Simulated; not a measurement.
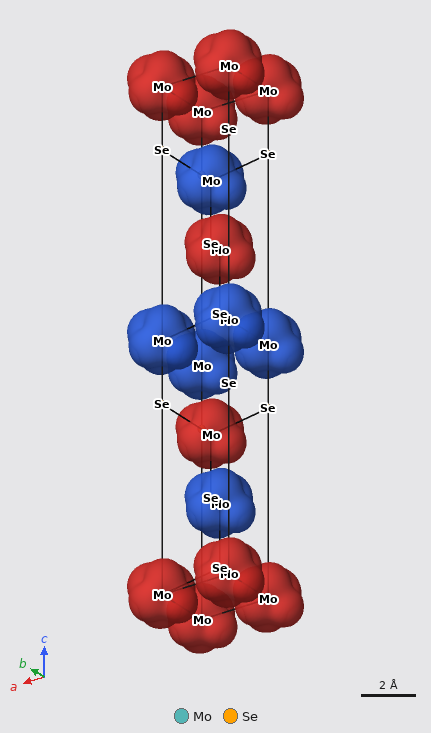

*MoSe. Isosurfaces of the spin density at +0.04 (red) and −0.04 e/Å³ (blue), seen at an oblique angle. Sticks mark near contacts.*

Space group F-43m (the run itself found R3m); started from the zincblende prototype, which need not be the ambient phase; spin-polarised.

Computed with DFT r2SCAN, scalar-relativistic, plane waves, PAW.

The density is the valence pseudo-density of a PAW calculation; it isn't the true density close to the nuclei.

Question: Which atoms carry the moments, and with what signs?

Answer: The largest spin moments sit on Mo: +1.2 μB (×3) and −1.2 μB (×3) in one cell of 12 atoms: antiferromagnetic in this solution, which needn't be the ground state, with some nearest magnetic neighbours parallel and some opposed. The cell of the calculation (4 atoms) carries 0.0 μB of net spin moment.

The r2SCAN single point behind this (4 atoms in its input) took 46 s (wall time) on 2 threads of Arm Neoverse V2, with a peak memory of 0.75 GiB. The host was shared, and the program was a development build.
